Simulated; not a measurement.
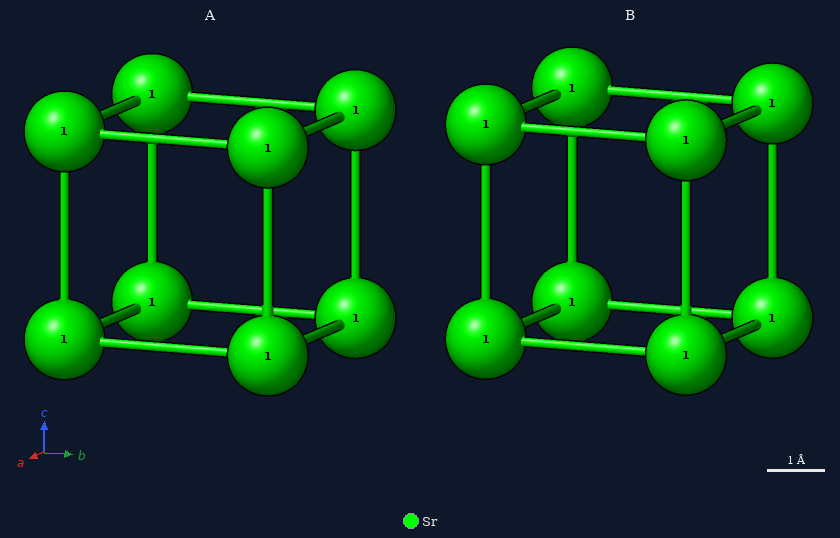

Two geometries of a crystal of Sr (a generated structure, set up in Pm-3m): one is the relaxed structure, the other was perturbed away from it. The picture is a ball-and-stick view of the cell of the calculation, seen slightly off an axis.

These are results of DFT, PBE, PAW with the program's default frozen-core files, scalar-relativistic, not measurements. Set-up: plane-wave cutoff 420 eV; k-point mesh 13 × 13 × 13; occupations fermi dirac; smearing width 0.05 eV; no spin polarisation.

### Which one is perturbed?

Structure A is the perturbed one. The cell is strained by −3.0 % along c and +1.5 % across it (volume 0.0 %), the atoms keeping their fractional coordinates. No relaxation follows. Near-neighbour distances before and after: Sr–Sr 3.850 → 3.734 to 3.909 Å. The space group (tolerance 0.01 Å) goes from Pm-3m (No. 221) to P4/mmm (No. 123). The energy rises by 8.4 meV per atom. Pressure: 0.0 GPa before, 0.0 GPa after. The principal stresses (compression positive) are 1.2 GPa along c and −0.5 GPa across it. All forces vanish by symmetry.

Of two timed runs behind this, the shorter took 6.8 s of wall time and the longer 11 s, on one thread of Arm Neoverse V2. Launch command: `dft run input.yaml --threads 1 --pin off --max-ram 2048MiB --backend cpu --events-out ev --progress --plain --runs-dir out`. The hosts were shared, so the times are rough. The program was a development build.
